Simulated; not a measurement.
Convergence test: the k-point mesh is varied and all else is held.
W (Im-3m, 1 atom in the cell); the program, DFT, LDA (PW92), plane waves (420 eV) with PAW, scalar-relativistic; Fermi–Dirac smearing of 0.1 eV.
ΔE is the free energy less its value at the densest setting, 20×20×20.
Dashed lines or grey bands mark the tolerance: 1 meV/atom.
On logarithmic panels, open markers lie below the reference value and filled ones above.
Values: 2×2×2, 4×4×4, 5×5×5, 7×7×7, 9×9×9, 11×11×11, 15×15×15 and 20×20×20.

How do the results converge (to 1 meV/atom)?

The free energy at the last setting but one, 15×15×15, is still more than 1 meV/atom from the densest setting's value, so the scan doesn't show it converged. It is off by 870 meV/atom at 2×2×2, 62 meV/atom at 7×7×7 and 5.5 meV/atom at 15×15×15.

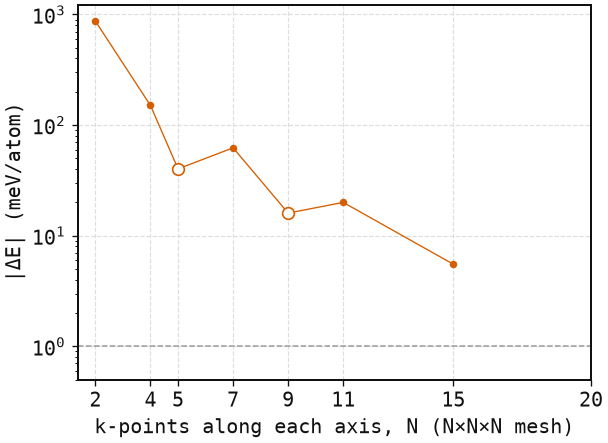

Run times: 8 timed runs behind this took 0.26 to 1.4 s of wall time each (median 0.32 s), on 2 threads of Arm Neoverse V2. The hosts were shared, so the times are rough. The program was a development build.
